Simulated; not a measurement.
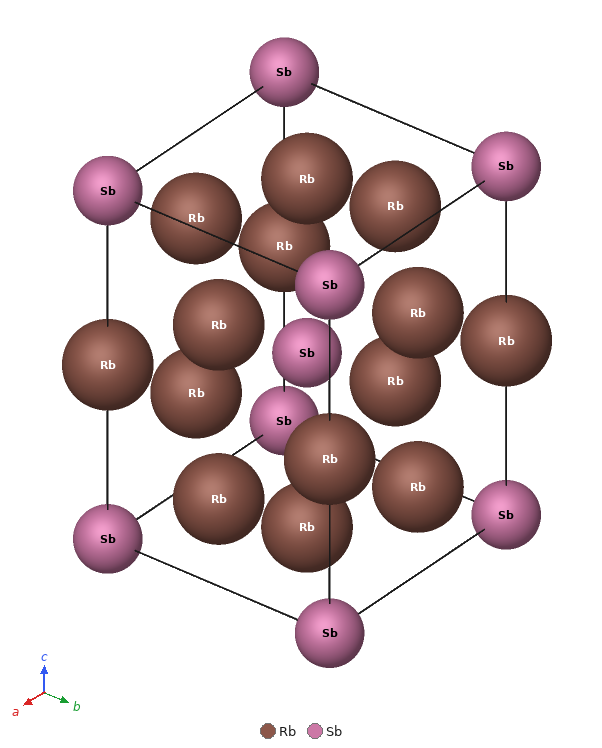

A spheres-only rendering, viewed from a general direction. The outline marks the conventional unit cell.

Rb₃Sb, space group I4/mmm (No. 139), a = 6.25 Å, b = 6.25 Å, c = 9.08 Å, α = 90.00°, β = 90.00°, γ = 90.00°.

The calculation used DFT, HSE06, plane waves, PAW, with a cutoff energy of 420 eV, k-points about 0.31 Å⁻¹ apart, no spin polarisation.

Metal or not?

A semiconductor at this level, with a gap of 0.99 eV, indirect; the smallest direct gap is 1.14 eV.

Under what pressure is the structure?

The computed pressure is -0.1 GPa, close to zero.

It goes back to a structure type filled with these elements by a generator (whether the compound takes this form wasn't checked). The cell was then strained or its atoms displaced on purpose. It went into a calculation with the program.

Run time: the HSE06 single point behind this (4 atoms in its input) needed 86 s of wall time on 4 threads of Arm Neoverse V1. The host was shared, and the program was a development build.
